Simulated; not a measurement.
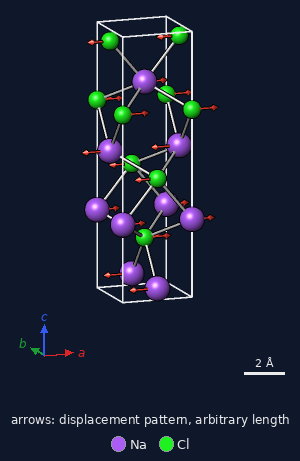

The lowest optical mode of crystalline NaCl (a generated structure), space group I4₁md (No. 109), at the zone centre. The red arrows are the displacements of the atoms (eigenvector over the root of the mass), of arbitrary overall length and sign. The picture is a ball-and-stick view of the conventional cell (2 times the calculation's cell), seen slightly off an axis. Lengths and directions refer to the drawn axes.

These are results of DFT PBE, scalar-relativistic, plane waves, PAW, not measurements. (plane-wave cutoff 420 eV; k-point mesh 8 × 8 × 8; occupations fixed; no spin polarisation)

Frequencies are those without the non-analytic (LO–TO) term.

Q: Is the structure stable against all modes at this point?

A: Yes: this softest mode has a real frequency, and so have all others here. That speaks for this wave vector alone: the rest of the zone isn't judged here. This is the E mode (doubly degenerate; one member of the set is drawn) at 65 cm⁻¹, the lowest optical level, infrared- and Raman-active by symmetry. All motion is along a; the kinetic energy is shared as Cl 64 %, Na 36 %. Its infrared intensity is 0.031 (D/Å)²/amu for the set.

Time and hardware: the PBE phonon run behind this took 26 min of wall time on one thread of Arm Neoverse V1, with a peak memory of 2 GiB. The command was `dft run input.yaml --threads 1 --pin off --max-ram 2560MiB --backend cpu --events-out ev --progress --plain --runs-dir out`. The host was shared, and the program was a development build.
